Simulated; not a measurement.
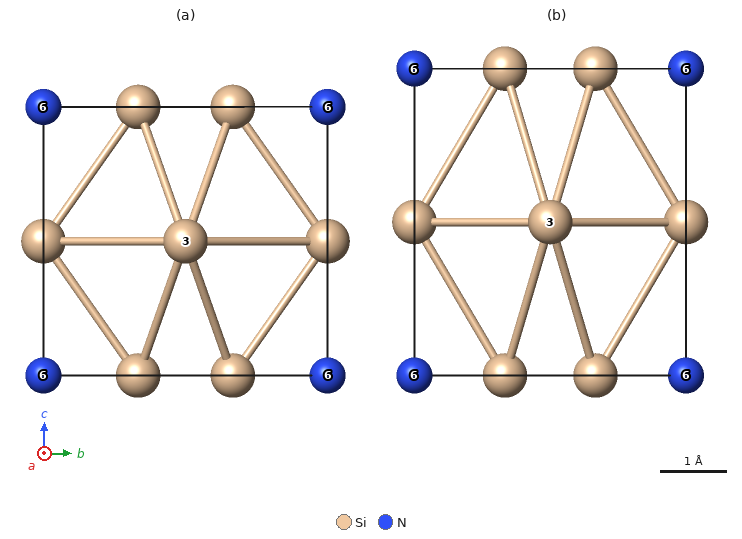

The structure of crystalline Si$_{5}$N (a generated structure, set up in P6/mmm) (coarse preliminary run) before (left) and after (right) a relaxation, at one scale.

A ball-and-stick model of the cell of the calculation, seen along the a axis.

The calculation used DFT PBE, scalar-relativistic, plane waves, PAW.

The input:
```yaml
crystal:
  lattice:
    - [4.97885998, 0.0, 0.0]
    - [-2.48942999, 4.31181923, 0.0]
    - [0.0, 0.0, 4.07560241]
  atoms:
    - { symbol: Si, position: [0.5, 0.0, 0.5] }
    - { symbol: Si, position: [0.5, 0.5, 0.5] }
    - { symbol: Si, position: [0.0, 0.5, 0.5] }
    - { symbol: Si, position: [0.33333333, 0.66666667, 0.0] }
    - { symbol: Si, position: [0.66666667, 0.33333333, 0.0] }
    - { symbol: "N", position: [0.0, 0.0, 0.0], spin: 1.0 }
basis:
  ecutwfc: 420
kpoints:
  mp_grid: { grid: [6, 6, 4] }
hamiltonian:
  xc: pbe
scf:
  occupations: { method: gaussian, width: 0.1 }
  lower_state_search: "off"
output:
  forces: true
  stress: true
  eigenvalues: true
  populations: true
magnetization:
  spin_polarized: true
relax:
  adjacent_minimum: "off"
  f_tol: 0.04
  max_steps: 70
  cell: { stress_tol: 0.4 }
```

Command:
```bash
dft run input.yaml --threads 1 --pin off --max-ram 2560MiB --backend cpu --events-out ev --progress --plain --runs-dir out
```

> Describe what moved and what it gained.

No atom moves by more than 0.005 Å relative to the cell. The volume changes by +4.4 %, with a = b 4.979 → 4.759 Å (−4.4 %), c 4.076 → 4.658 Å (+14.3 %). Some distances before and after: Si1–Si4 2.494 → 2.704 Å, Si1–Si2 2.489 → 2.380 Å. Bond angles that change, for instance: Si1–Si4–Si1 109.6° → 118.9°, Si1–Si4–Si2 146.5° → 150.6°. The space group stays P6/mmm (No. 191). The energy falls by 0.593 eV per cell of the calculation in 5 accepted moves (8 points after the start). All forces vanish by symmetry, so only the cell relaxes. The pressure goes from 4.71 to 0.04 GPa. The line search rejected the trial step at point 4 of the run, counted from 0. The SCF was repeated twice at an unchanged geometry on a basis and grid sized afresh for the cell, which shifted the energy by 21.2 meV per cell of the calculation at most. Cost: 67 s on 1 thread of Intel(R) Xeon(R) Processor @ 2.70GHz, on a shared host, peak memory 0.41 GiB.

Limits of the set-up: the k-point mesh may be coarse for a cell with partly filled bands.
